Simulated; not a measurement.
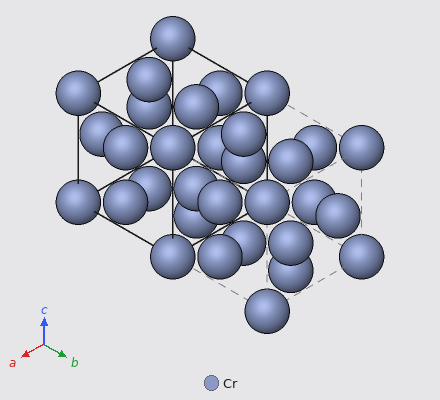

The structure, seen along [111]; the drawing may span several cells.

Structure (in its standard cell), the end point of a relaxation with the program, DFT r2SCAN, scalar-relativistic, plane waves, PAW; the starting structure was generated, so it need not be a known form of this composition:

```
CELL_PARAMETERS angstrom
4.50832 0.00000 0.00000
0.00000 4.50832 0.00000
0.00000 0.00000 4.50832
ATOMIC_POSITIONS crystal
Cr 0.50000 0.50000 0.50000
Cr 0.00000 0.00000 0.00000
Cr 0.25000 0.00000 0.50000
Cr 0.50000 0.25000 0.00000
Cr 0.50000 0.75000 0.00000
Cr 0.75000 0.00000 0.50000
Cr 0.00000 0.50000 0.75000
Cr 0.00000 0.50000 0.25000
```

Q: Predict the [111] zone-axis pattern (300 kV, kinematic, B = 0.3 Å²).

A: The spots form a hexagonal net with both shortest vectors at d = 3.19 Å, 60.0° apart. They are -1 0 1 (itself too weak to see) and 0 -1 1 (itself too weak to see). The pattern has symmetry 6mm. Reflections such as 0 1 -1, 1 -1 0, 1 0 -1 are allowed by the space group alone, but for these atoms absent or too weak to see.

Strongest reflections with d > 0.96 Å, one of each family (|F|² from tabulated Gaussian fits of the electron scattering factors, times a small damping for the curvature of the Ewald sphere):

| hkl | d (Å) | I (strongest = 100) |
| --- | --- | --- |
| 2 -1 -1 | 1.841 | 100 |
| 3 -1 -2 | 1.205 | 38 |

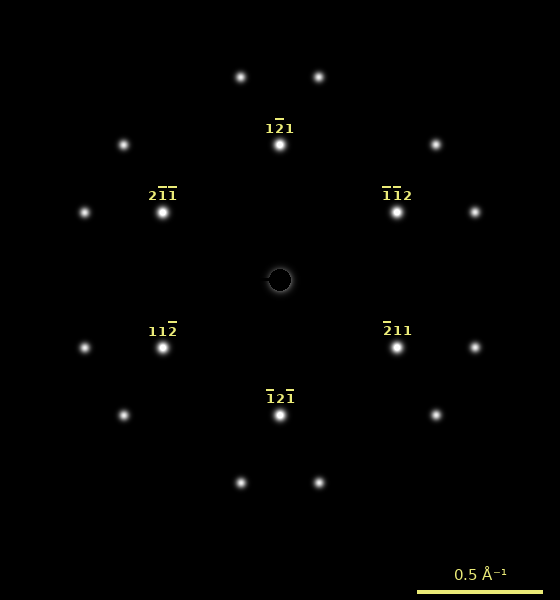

Calculated pattern, seen from the source side with [111] pointing towards the source.

Timing: the r2SCAN cell relaxation behind this (8 atoms in its input) took 58 s of wall time on one thread (processor not recorded). The program was a development build.
